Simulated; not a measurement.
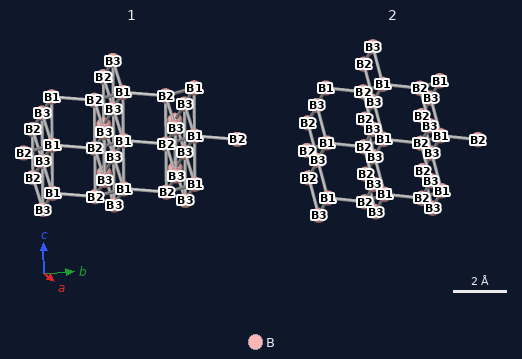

Two geometries of crystalline B (a generated structure, set up in C2/m), drawn at one scale. One is the start of a relaxation, the other its converged end. The picture is a ball-and-stick view of the atoms within 4.2 Å of the atom that moves most (axes of the conventional cell (2 times the calculation's cell)), seen slightly off an axis. Lengths and directions refer to the drawn axes.

Method: DFT PBE, scalar-relativistic, plane waves, PAW. Settings: plane-wave cutoff 420 eV; k-point mesh 22 × 22 × 22; occupations gaussian; smearing width 0.1 eV; no spin polarisation; cell and atoms relaxed; force threshold 0.01 eV/Å; at most 80 steps.

Question: Which geometry has the lower energy?

Answer: Structure 1 is the relaxed one. The largest moves relative to the cell, 0.11 Å, are those of B1 and B2. B1 goes along [1 0 2]. The volume changes by +6.7 %, with a 8.373 → 8.091 Å (−3.4 %), b 2.250 → 2.814 Å (+25.1 %), c 2.137 → 1.883 Å (−11.9 %), β 93.8° → 90.0°. Among the contacts that change: B1–B1 2.250 → 2.814 Å, B1–B1 (another image) 2.137 → 1.883 Å, B1–B3 1.873 → 1.758 Å, B1–B3 (another image) 1.701 → 1.758 Å. Among the angles between lasting bonds that change: B2–B1–B2 80.8° → 105.1°, B2–B1–B3 129.9° → 120.9°, B3–B1–B3 73.3° → 64.8°. The space group (tolerance 0.01 Å) goes from C2/m (No. 12) to Cmmm (No. 65). The energy falls by 142 meV per atom in 12 accepted moves (17 points after the start). The largest force component goes from 0.042 to 0.00011 eV/Å. The pressure goes from −0.02 to −0.01 GPa. The line search rejected the trial steps at points 6, 9 of the run, counted from 0. The SCF was repeated 3 times at an unchanged geometry on a basis and grid sized afresh for the cell, which shifted the energy by 13.0 meV per atom at most.

Timing: the PBE cell relaxation behind this (3 atoms in its input) took 31 min of wall time on one thread of Intel Xeon at 2.5 GHz (Skylake/Cascade Lake), with a peak memory of 1 GiB. Launch command: `dft run input.yaml --threads 1 --pin off --max-ram 2560MiB --backend cpu --events-out ev --progress --plain --runs-dir out`. The host was shared, so the time is rough. The program was a development build.
